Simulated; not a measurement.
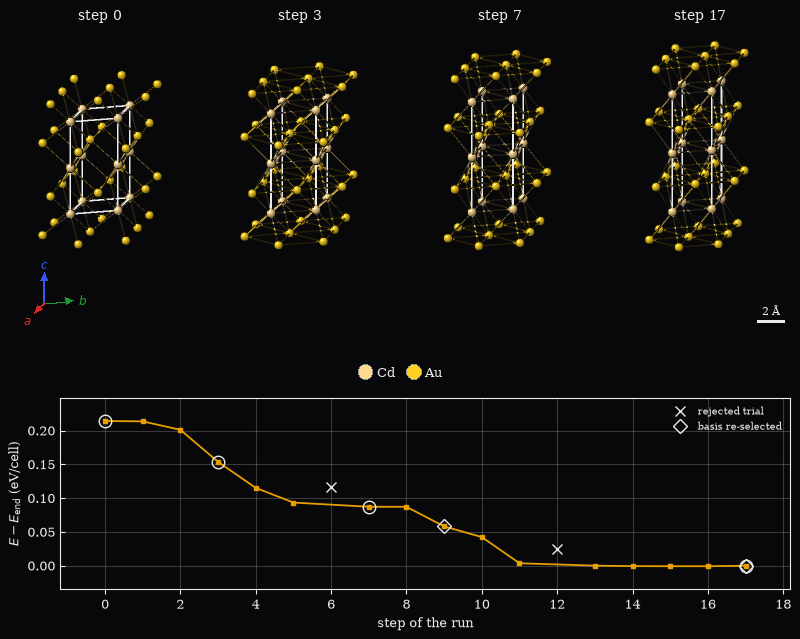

Frames of a relaxation of crystalline CdAu (built on the nickel arsenide_194 type), marked on the history of the run. Style: ball-and-stick. Shown: the cell of the calculation, slightly off an axis.

Case: nickel arsenide type (P6_3/mmc, No. 194).

These are results of DFT PBE, scalar-relativistic, plane waves, PAW, not measurements.

Input
```yaml
crystal:
  lattice:
    - [3.7687260768, 0.0, 0.0]
    - [-1.8843630384, 3.2638125224, 0.0]
    - [0.0, 0.0, 7.2791502187]
  atoms:
    - { symbol: Cd, position: [0.0, 0.0, 0.0] }
    - { symbol: Cd, position: [0.0, 0.0, 0.5] }
    - { symbol: Au, position: [0.3333333333, 0.6666666667, 0.25] }
    - { symbol: Au, position: [0.6666666667, 0.3333333333, 0.75] }
basis:
  ecutwfc: 420
kpoints:
  mp_grid: { grid: [12, 12, 6] }
hamiltonian:
  xc: pbe
scf:
  occupations: { method: gaussian, width: 0.1 }
output:
  forces: true
  stress: true
  eigenvalues: true
  write_density: true
  write_potential: true
  elf: true
  volumetric_format: npy
relax:
  adjacent_minimum: "off"
  f_tol: 0.01
  max_steps: 80
  cell: { stress_tol: 0.05 }
```

Launched with:
```bash
dft run input.yaml --threads 1 --pin off --max-ram 2560MiB --backend cpu --events-out ev --progress --plain --runs-dir out
```

What happens along the run?

The energy falls by 0.214 eV per cell of the calculation in 13 accepted moves (17 points after the start). All forces vanish by symmetry, so only the cell relaxes. The pressure goes from −0.04 to −0.01 GPa. The line search rejected the trial steps at points 6, 12 of the run, counted from 0. At 2 points the geometry stayed and the basis and grid were re-selected for the new cell (energy shift of 29.0 meV per cell of the calculation at most each time). The atoms keep their places relative to the cell (all moves are under 0.005 Å). The drawn cell changes as follows: a = b 3.769 → 3.120 Å (−17.2 %), c 7.279 → 9.281 Å (+27.5 %); the volume changes by −12.6 %. Some distances before and after: Cd1–Cd1 3.769 → 3.120 Å, Au3–Au3 3.769 → 3.120 Å, Cd1–Au3 2.837 → 2.937 Å. Among the angles between lasting bonds that change: Cd1–Au3–Cd2 79.8° → 104.4°, Au3–Cd1–Au4 96.7° → 115.8°, Cd1–Au3–Cd1 83.3° → 64.2°. The space group stays P6_3/mmc (No. 194). Cost: 4.2 min on 1 thread of Arm Neoverse V2, with other jobs on the host, peak memory 0.51 GiB. Energy changes below include the shifts from bases selected anew. From step 0 to 3: volume −2.9 %, energy −60.4 meV per cell of the calculation. From step 3 to 7: volume −8.0 %, energy −66.5 meV per cell of the calculation. From step 7 to 17: volume −2.2 %, energy −87.3 meV per cell of the calculation.
